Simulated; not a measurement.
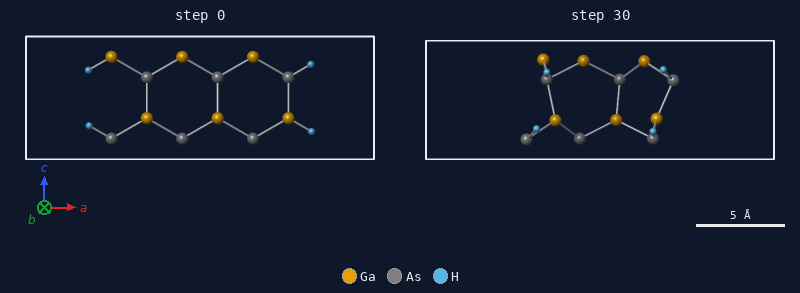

The structure of a wire of composition Ga3As3H2 before (left) and after (right) a relaxation, at one scale.

A ball-and-stick model of the cell of the calculation, with the vacuum cut short, seen along the b axis.

Case: armchair ribbon, 6 formula units a period, edges capped with H.

Computed with DFT PBE, scalar-relativistic, plane waves, PAW. Settings: plane-wave cutoff 420 eV; k-point mesh 1 × 1 × 5; occupations gaussian; smearing width 0.05 eV; no spin polarisation; cell relaxed at fixed a, b, alpha, beta, gamma; force threshold 0.02 eV/Å; at most 45 steps.

Summarise the run.

The energy falls by 1.333 eV per cell of the calculation in 28 accepted moves (30 points after the start). Largest force component: 0.41 eV/Å at the start, 0.0095 eV/Å at the end. The line search rejected the trial step at point 22 of the run, counted from 0. The SCF was repeated once at an unchanged geometry on a basis and grid sized afresh for the cell, which shifted the energy by 3.3 meV per cell of the calculation at most. The largest moves relative to the centre of the atoms, 4.14 Å, are those of H atoms. By element the largest moves are H 4.14 Å, As 2.13 Å, Ga 2.03 Å. Along the periodic axis the drawn cell goes c 7.004 → 6.760 Å (−3.5 %). Among the contacts that change: As–Ga 2.405 → 2.453 Å, As–Ga 2.405 → 2.430 Å, As–H 1.520 → 1.535 Å. Among the angles between lasting bonds that change: Ga–As–H 114.4° → 93.4°, Ga–As–Ga 114.4° → 94.4°, Ga–As–Ga 114.4° → 96.5°. Cost: 4.9 min on 4 threads of Intel(R) Xeon(R) 6975P-C (Granite Rapids), with other jobs on the host, peak memory 2.5 GiB.
